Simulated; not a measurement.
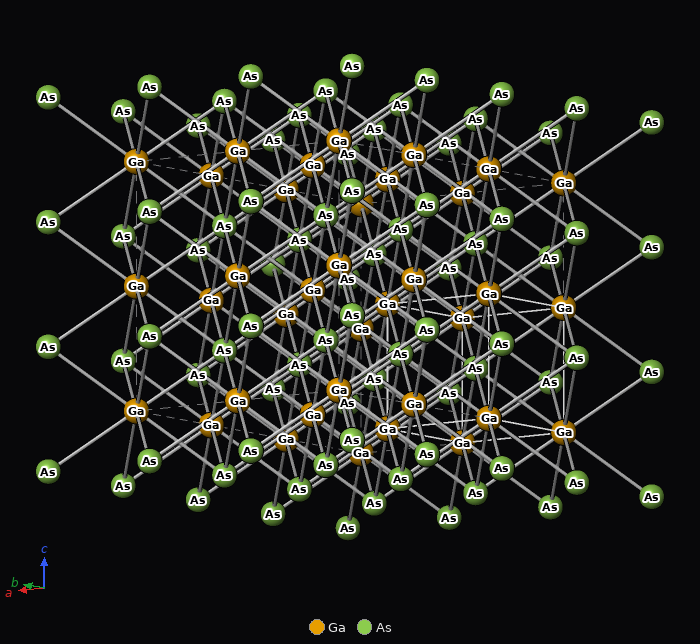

GaAs (space group Pm-3m, No. 221). Coordinates: the input geometry of an electronic-structure calculation (not necessarily at equilibrium); the starting structure was generated, so it need not be a known form of this composition.

Bonds are taken as As–Ga below 3.2 Å; no other contact counts. Atoms with one bond or none are removed and atoms with two bonds are replaced by edges, until no such atom is left.

### What kind of net remains, and which atoms are its nodes?

A uninodal 8-connected, three-periodic net: Ga and As are 8-connected nodes.

### Which named net is it?

It is the bcu net, known from CsCl and the body-centred cubic metals.

### Is the net interpenetrated?

It is a single net, without interpenetration.

### How many nodes does the smallest cycle have?

Four.

The r2SCAN single point behind this (2 atoms in its input) took 1.9 s of wall time on 4 threads of Arm Neoverse N1, with a peak memory of 0.39 GiB. The host was shared, and the program was a development build.
